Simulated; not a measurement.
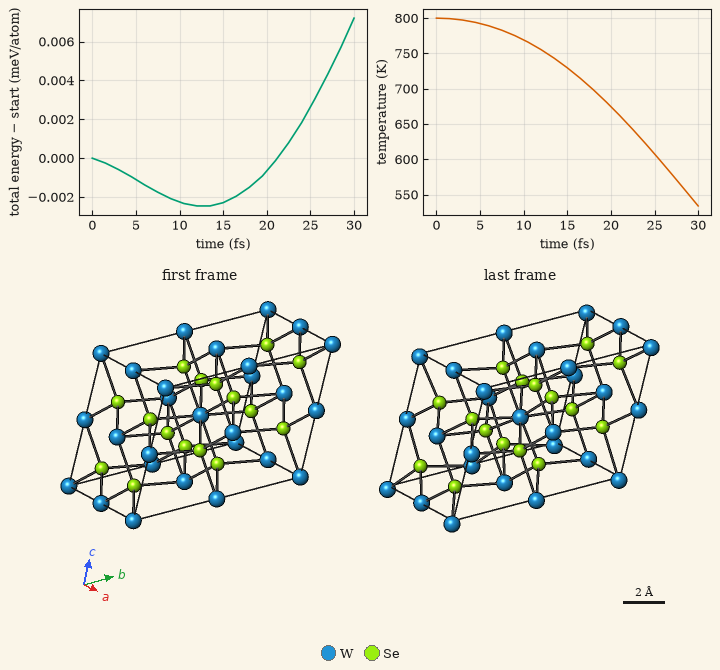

Molecular dynamics of a 24-atom cell of WSe$_{2}$ (built on the fluorite type), 30 fs long. The picture is a ball-and-stick view of the reduced simulation cell, seen slightly off an axis. Bonds to atoms that aren't drawn are left out. Lengths and directions refer to the drawn axes.

The calculation used an electronic-structure code, DFT, PBEsol, plane waves, PAW. Settings: plane-wave cutoff 420 eV; k-point mesh 2 × 2 × 2; Fermi-Dirac smearing 0.069 eV; constant energy (NVE); velocities drawn for 800 K; time step 1.5 fs.

Input file:
```yaml
crystal:
  lattice:
    - [0.0, 6.1849665128, 6.1849665128]
    - [6.1849665128, 0.0, 6.1849665128]
    - [6.1849665128, 6.1849665128, 0.0]
  atoms:
    - { symbol: W, position: [0.0, 0.0, 0.0] }
    - { symbol: Se, position: [0.125, 0.125, 0.125] }
    - { symbol: Se, position: [0.375, 0.375, 0.375] }
    - { symbol: W, position: [0.0, 0.0, 0.5] }
    - { symbol: Se, position: [0.125, 0.125, 0.625] }
    - { symbol: Se, position: [0.375, 0.375, 0.875] }
    - { symbol: W, position: [0.0, 0.5, 0.0] }
    - { symbol: Se, position: [0.125, 0.625, 0.125] }
    - { symbol: Se, position: [0.375, 0.875, 0.375] }
    - { symbol: W, position: [0.0, 0.5, 0.5] }
    - { symbol: Se, position: [0.125, 0.625, 0.625] }
    - { symbol: Se, position: [0.375, 0.875, 0.875] }
    - { symbol: W, position: [0.5, 0.0, 0.0] }
    - { symbol: Se, position: [0.625, 0.125, 0.125] }
    - { symbol: Se, position: [0.875, 0.375, 0.375] }
    - { symbol: W, position: [0.5, 0.0, 0.5] }
    - { symbol: Se, position: [0.625, 0.125, 0.625] }
    - { symbol: Se, position: [0.875, 0.375, 0.875] }
    - { symbol: W, position: [0.5, 0.5, 0.0] }
    - { symbol: Se, position: [0.625, 0.625, 0.125] }
    - { symbol: Se, position: [0.875, 0.875, 0.375] }
    - { symbol: W, position: [0.5, 0.5, 0.5] }
    - { symbol: Se, position: [0.625, 0.625, 0.625] }
    - { symbol: Se, position: [0.875, 0.875, 0.875] }
kpoints:
  mp_grid: { grid: [2, 2, 2] }
hamiltonian:
  xc: pbesol
scf:
  occupations: { method: fermi_dirac, width: 0.069 }
md:
  ensemble: nve
  temperature: 800
  timestep: 1.5
  n_steps: 20
  initial_velocities: maxwell_boltzmann
  seed: 6991
```

Run as
```bash
dft run input.yaml --threads 4 --pin off --max-ram 3686MiB --backend cpu --events-out ev --progress --plain --runs-dir out
```

Is this trajectory numerically sound?

The total energy stays between −0.0025 and 0.0072 meV per atom of its start. A straight-line fit has a slope that amounts to +0.0062 meV per atom over 30 fs (under 0.1 % of the mean kinetic energy), and the ripple about it is under 0.1 % of the kinetic energy's fluctuation. With a drift under 2 % and a ripple under 7 %, the integration is accurate. The mean temperature in the second half is 638 K (standard deviation 63 K). The potential energy still changes at the end, so equilibrium isn't shown. The potential energy in the second half lies on average 20.0 meV per atom above the first frame.

Cost: 6.5 min on 4 threads of Arm Neoverse N1, with other jobs on the host, peak memory 2.8 GiB.
